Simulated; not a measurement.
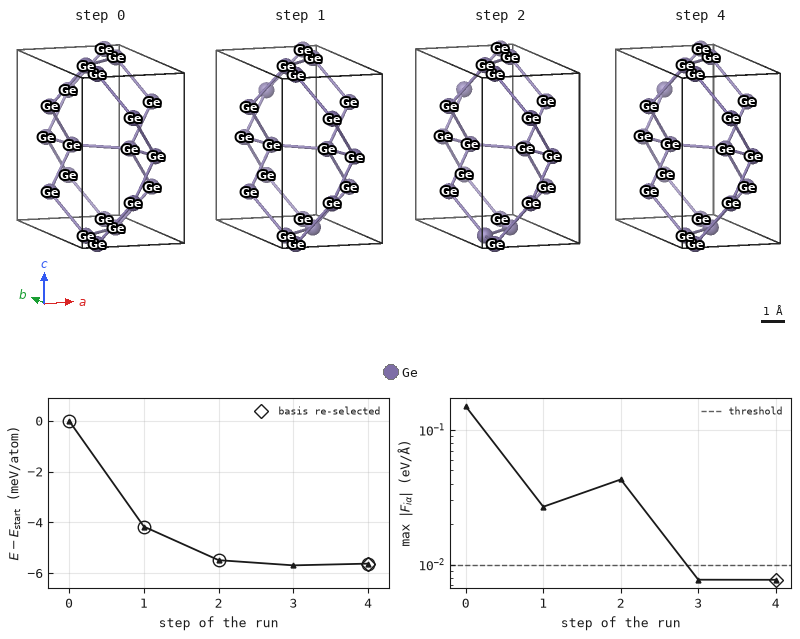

Frames of a relaxation of crystalline Ge (a generated structure, set up in Cccm), marked on the history of the run. The picture is a ball-and-stick view of the conventional cell (2 times the calculation's cell), seen slightly off an axis. Lengths and directions refer to the drawn axes.

Level of theory: DFT PBE, scalar-relativistic, plane waves, PAW. (plane-wave cutoff 420 eV; k-point mesh 10 × 10 × 6; occupations gaussian; smearing width 0.1 eV; no spin polarisation; cell and atoms relaxed; force threshold 0.01 eV/Å; at most 80 steps)

### What happens along the run?

The energy falls by 5.6 meV per atom in 3 accepted moves (4 points after the start). Largest force component: 0.15 eV/Å at the start, 0.0077 eV/Å at the end. Pressure: 0.09 GPa at the start and −0.02 GPa at the end. The SCF was repeated once at an unchanged geometry on a basis and grid sized afresh for the cell, which shifted the energy by 0.1 meV per atom at most. The largest moves relative to the cell, 0.044 Å, are those of Ge atoms. The drawn cell changes as follows: a 4.699 → 4.505 Å (−4.1 %), b 8.948 → 9.158 Å (+2.3 %), c 7.508 → 7.504 Å (0.0 %); the volume changes by −1.9 %. Among the contacts that change: Ge–Ge 2.780 → 2.725 Å, Ge–Ge 2.581 → 2.612 Å, Ge–Ge 2.498 → 2.505 Å. Bond angles that change, for instance: Ge–Ge–Ge 141.0° → 145.9°, Ge–Ge–Ge 97.2° → 93.9°. The space group stays Cccm (No. 66). The run took 3.3 min on 1 thread of Intel(R) Xeon(R) Platinum 8488C (Sapphire Rapids), with other jobs on the host, peak memory 0.91 GiB. Energy changes below include the shifts from bases selected anew. From step 0 to 1: Ge atoms move most (0.04 Å), volume −1.4 %, energy −4.2 meV per atom. From step 1 to 2: volume −1.1 %, energy −1.3 meV per atom. From step 2 to 4: volume +0.6 %, energy −0.1 meV per atom.
